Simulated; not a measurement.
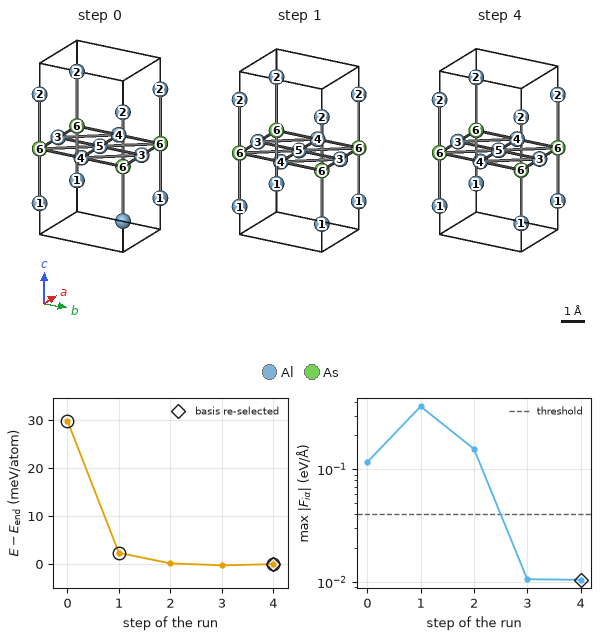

Frames of a relaxation of solid Al$_{5}$As (a generated structure, set up in P6/mmm) (coarse preliminary run), marked on the history of the run. The picture is a ball-and-stick view of the cell of the calculation, seen from a free direction.

These are results of DFT PBE, scalar-relativistic, plane waves, PAW, not measurements. (plane-wave cutoff 420 eV; k-point mesh 6 × 6 × 2; occupations gaussian; smearing width 0.1 eV; no spin polarisation; cell and atoms relaxed; force threshold 0.04 eV/Å; at most 70 steps)

Q: What happens along the run?

A: The largest moves relative to the cell, 0.055 Å, are those of Al1 and Al2. Al2 goes along +c. As stays in place. The volume changes by −8.6 %, with a = b 5.542 → 5.426 Å (−2.1 %), c 7.822 → 7.459 Å (−4.6 %). Among the contacts that change: Al1–Al2 2.849 → 2.608 Å, Al1–As6 2.486 → 2.426 Å, Al3–As6 2.771 → 2.713 Å, Al3–Al4 2.771 → 2.713 Å. The space group stays P6/mmm (No. 191). The energy falls by 29.9 meV per atom in 3 accepted moves (4 points after the start). Largest force component: 0.12 eV/Å at the start, 0.011 eV/Å at the end. The pressure goes from −2.24 to −0.02 GPa. At 1 point the geometry stayed and the basis and grid were re-selected for the new cell (energy shift of 0.3 meV per atom at most each time). Cost: 23 s on 1 thread of Arm Neoverse V1 (shared host), peak memory 0.42 GiB. Energy changes below include the shifts from bases selected anew. From step 0 to 1: Al atoms move most (0.08 Å), volume −7.4 %, energy −27.6 meV per atom. From step 1 to 4: Al atoms move most (0.02 Å), volume −1.3 %, energy −2.4 meV per atom.

Limits of the set-up: the k-point mesh may be coarse for a cell with partly filled bands.
